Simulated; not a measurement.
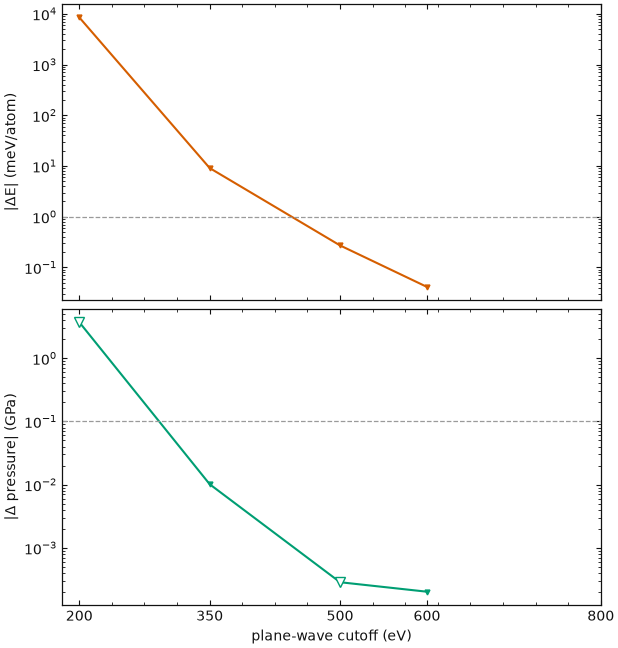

Scan of the plane-wave cutoff (density cutoff scaled with it).
Ge (Pm-3m, 1 atom in the cell); DFT, PBE, PAW with the program's default frozen-core files, scalar-relativistic; 13×13×13 k-mesh, Fermi–Dirac smearing of 0.05 eV.
ΔE is the free energy less its value at the largest setting, 800 eV.
Dashed lines or grey bands mark the tolerance: 1 meV/atom and 0.1 GPa.
On logarithmic panels, open markers lie below the reference value and filled ones above.
The pressure holds the program's Pulay correction for the finite basis; without it, low cutoffs would be much further off.

Q: What is enough for the free energy to 1 meV/atom?

A: The free energy is within 1 meV/atom of the largest setting's value from 500 eV on. It is off by 8500 meV/atom at 200 eV and 9.1 meV/atom at 350 eV (always above it). The smaller bases give higher energies, which fall towards the limit as the basis grows.

Q: How does the pressure behave (tolerance 0.1 GPa)?

A: The pressure is within 0.1 GPa of the largest setting's value from 350 eV on. It is off by 3.7 GPa at 200 eV.

Cost: 5 timed runs behind this took 0.9 to 1.9 s of wall time each (median 1.3 s), on one thread (processor not recorded). Launch command: `dft run input.yaml --threads 1 --pin off --max-ram 2048MiB --backend cpu --events-out ev --progress --plain --runs-dir out`. The program was a development build.
